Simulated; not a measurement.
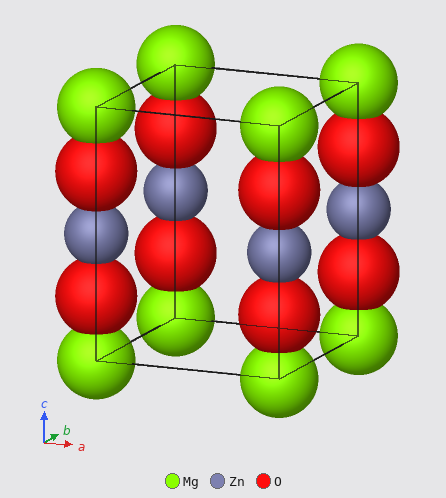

Shown here is a space-filling view of the crystal, taken slightly off an axis. The wireframe shows the conventional unit cell.

MgZnO₂, space group P4/mmm (No. 123), a = 5.40 Å, b = 5.40 Å, c = 7.05 Å, α = 90.00°, β = 90.00°, γ = 90.00°.

Method used: unnamed code, DFT PBE, scalar-relativistic, plane waves, PAW. It ran with a plane-wave cutoff of 420 eV, k-grid 6×6×4, Gaussian smearing of 0.02 eV, no spin polarisation.

Is the electronic structure metallic or gapped?

A semiconductor at this level, with a gap of 2.39 eV on the k-mesh (the true edges may lie between mesh points, so the gap can be somewhat smaller).

The structure comes from a random cell made by a generator, so it need not be a real form of the compound. The geometry was optimised with DFT PBE, scalar-relativistic, plane waves, PAW.

Cost: the PBE cell relaxation behind this (4 atoms in its input) needed 2.4 min of wall time on one thread of Arm Neoverse V2, with a peak memory of 0.48 GiB. The host was shared, and the program was a development build.
